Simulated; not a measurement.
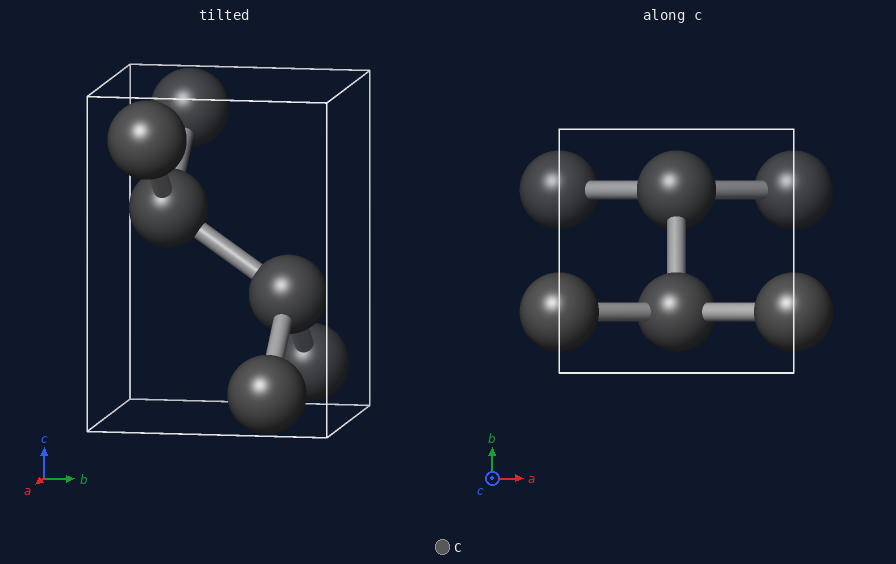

This ball-and-stick model is shown slightly off an axis and along the c axis. The frame is the conventional unit cell; atoms at its boundary are shown with their periodic copies.

C, space group Imma (No. 74), a = 2.467 Å, b = 2.568 Å, c = 3.560 Å, α = 90.00°, β = 90.00°, γ = 90.00°. Its origin is a structure type filled with this element by a generator (whether the element takes this form wasn't checked). The cell was then strained or its atoms displaced on purpose. A calculation with the program used it as input.

This one geometry was computed with an electronic-structure code (DFT, plane waves, PAW) at three levels of theory: r2SCAN, PBE and HSE06. It was relaxed with r2SCAN and then strained.

Which level gives the highest pressure at this volume, and what does that say about its equilibrium volume?

Highest: PBE (5.0 GPa), which points to the largest equilibrium volume. Lowest, with the smallest volume: HSE06 (-5.0 GPa). Levels within 0.5 GPa of each other can't be told apart.

How does the band gap change with the level of theory?

PBE: a gap of 3.90 eV, indirect; r2SCAN: a gap of 4.12 eV, indirect; HSE06: a gap of 5.08 eV, indirect.

Collect the results in a table.

| level | cutoff (eV) | k-mesh of the run's cell | gap (eV) | pressure (GPa) |
| --- | --- | --- | --- | --- |
| r2SCAN | 500 | 12×12×12 | 4.12 | 0.8 |
| PBE | 420 | 12×12×12 | 3.90 | 5.0 |
| HSE06 | 420 | 8×8×8 | 5.08 | -5.0 |

Gaps are taken on the k-mesh, the band path or extra points of each run.

Wall times with 2 atoms in the input: PBE single point, 2.2 s; r2SCAN single point, 3.9 s; HSE06 single point, 21 s. They ran on 2 threads (processor not recorded). This isn't a like-for-like benchmark. The program was a development build.
